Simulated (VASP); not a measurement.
## ZnSe: 5 runs along one coordinate

System: ZnSe (I-4m2, 2 atoms in the cell).
Method: DFT, PBE, plane waves, PAW (VASP 6.6.1).

The 5 runs differ only in the geometry, by a strain of the cell at fixed fractional positions. Against run 3, the strain is εzz = η. The structure was built on a prototype by a generator. The geometry comes from this level: r2SCAN (a point of a series of strains).

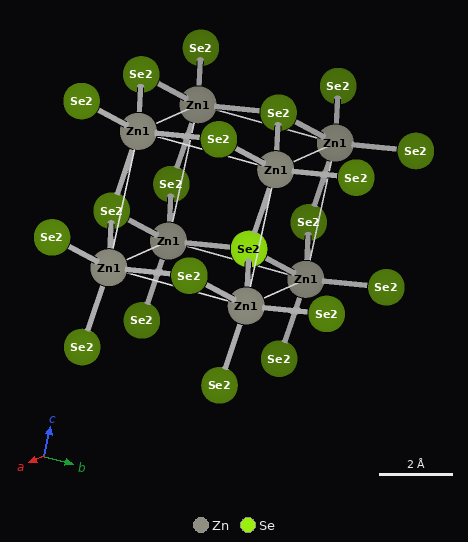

Figure 1. The structure of run 3 (ball-and-stick view of the reduced cell, seen slightly off an axis; neighbours outside the cell are drawn fainter; atoms are numbered from 1 in the order of the input).

**INCAR of run 3**
```
ENCUT = 520.000000
SIGMA = 0.020000
EDIFF = 1.00e-07
GGA = PE
PREC = Accurate
IBRION = -1
ISIF = 2
ISMEAR = -1
NBANDS = 16
NELM = 120
NSW = 0
LASPH = .TRUE.
LCHARG = .FALSE.
LWAVE = .FALSE.
LREAL = .FALSE.
```

**KPOINTS of run 3**
```
KPOINTS created by Atomic Simulation Environment
0
Gamma
8 8 8
0 0 0
```

**KPOINTS_OPT of run 3**
```
special points
6
Reciprocal
0.0000000000 0.0000000000 0.0000000000 1
-0.5000000000 -0.5000000000 0.0000000000 1
-0.3750000000 -0.3750000000 0.2500000000 1
-0.3750000000 0.0000000000 0.3750000000 1
0.0000000000 0.0000000000 0.5000000000 1
-0.5000000000 -0.2500000000 0.2500000000 1
```

**POSCAR of run 3**
```
Zn Se
 1.0000000000000000
     0.0000000000000000    2.8324206844000002    2.8040964774999999
     2.8324206844000002    0.0000000000000000    2.8040964774999999
     2.8324206844000002    2.8324206844000002    0.0000000000000000
 Zn  Se
   1   1
Cartesian
  0.0000000000000000  0.0000000000000000  0.0000000000000000
  1.4162103421999999  1.4162103421999999  1.4020482387499997
```

Command:
```bash
mpirun -np 1 vasp_std
```

Run 2 differs from it as follows:
```diff
-     0.0000000000000000    2.8324206844000002    2.8040964774999999
-     2.8324206844000002    0.0000000000000000    2.8040964774999999
+     0.0000000000000000    2.8324206844000002    2.7474480638999998
+     2.8324206844000002    0.0000000000000000    2.7474480638999998
-  1.4162103421999999  1.4162103421999999  1.4020482387499997
+  1.4162103421999999  1.4162103421999999  1.3737240319499997
```

**Results, with one run withheld**

| run | strain parameter η (%) | free energy per atom, from the lowest run given (meV) | pressure (GPa) |
| --- | --- | --- | --- |
| 1 | −3.0303 | 29.17 | 5.41 |
| 2 | −2.0202 | ? | ? |
| 3 | 0.0000 | 8.91 | 3.13 |
| 4 | 2.0202 | 1.97 | 1.78 |
| 5 | 4.0404 | 0.00 | 0.56 |

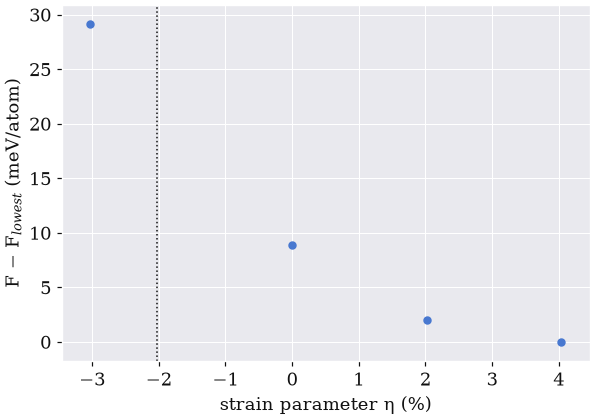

Figure 2. Free energy per atom of the runs given; the dotted line marks run 2.

Estimate the energy of run 2 from the others.

A quadratic polynomial in the coordinate, fitted to the 4 runs given, misses them by at most 0.05 meV per atom. With x = η − 0.7576, it reads F = 5.7126 − 3.803 x + 0.63017 x² (meV per atom). At run 2 it gives 21.14 meV per atom, and the run itself gives 21.07. The fit has its minimum at η = 3.7750 %.

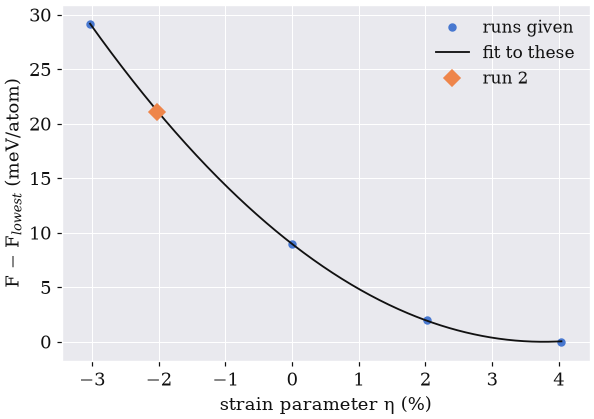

Figure 3. The fit and the withheld run.

**OSZICAR and lines of OUTCAR (run 2)**
```
N       E                     dE             d eps       ncg     rms          rms(c)
DAV:   1     0.847157720738E+02    0.84716E+02   -0.87402E+03  1896   0.131E+03
DAV:   2    -0.108684531502E+01   -0.85803E+02   -0.80647E+02  2152   0.247E+02
DAV:   3    -0.623473422814E+01   -0.51479E+01   -0.51300E+01  2200   0.592E+01
DAV:   4    -0.627516364090E+01   -0.40429E-01   -0.40425E-01  2384   0.569E+00
DAV:   5    -0.627534990991E+01   -0.18627E-03   -0.18627E-03  2376   0.347E-01    0.504E+00
DAV:   6    -0.600647859173E+01    0.26887E+00   -0.53430E-01  2768   0.244E+01    0.382E+00
DAV:   7    -0.598657056221E+01    0.19908E-01   -0.15977E-01  2152   0.361E+00    0.162E+00
DAV:   8    -0.598629445560E+01    0.27611E-03   -0.45634E-03  2656   0.735E-01    0.464E-01
DAV:   9    -0.598649372792E+01   -0.19927E-03   -0.11341E-03  2240   0.257E-01    0.652E-02
DAV:  10    -0.598660396359E+01   -0.11024E-03   -0.22317E-04  2440   0.112E-01    0.251E-02
DAV:  11    -0.598659139209E+01    0.12572E-04   -0.43392E-05  2216   0.576E-02    0.516E-03
DAV:  12    -0.598659234453E+01   -0.95244E-06   -0.58242E-06  2464   0.144E-02    0.247E-03
DAV:  13    -0.598659264927E+01   -0.30474E-06   -0.42493E-07  2264   0.467E-03    0.128E-03
DAV:  14    -0.598659260990E+01    0.39366E-07   -0.26603E-08  2024   0.190E-03
   1 F= -.59865926E+01 E0= -.59865926E+01  d E =-.740096E-11
       N       E                     dE             ncg
DAV:   1     0.224096967635E+04   -0.31035E+04      192
DAV:   2     0.171554384820E+04   -0.52543E+03      208
DAV:   3     0.168171649799E+04   -0.33827E+02      240
DAV:   4     0.168144953131E+04   -0.26697E+00      232
DAV:   5     0.168144840793E+04   -0.11234E-02      256
DAV:   6     0.168144839925E+04   -0.86792E-05      240
DAV:   7     0.168144839917E+04   -0.89346E-07      256
[... from OUTCAR:]
   NELECT =      18.0000    total number of electrons
 E-fermi :   2.3467
  free  energy   TOTEN  =        -5.9865926099 eV
  energy  without entropy=       -5.9865926099  energy(sigma->0) =       -5.98659261
```

Cost: 5 timed runs behind this (PBE single point; inputs of 2 atoms) took 41 to 49 s of wall time each (median 43 s), on one MPI rank of Intel Xeon Platinum 8488C. The hosts were shared with other jobs, which can slow a run.
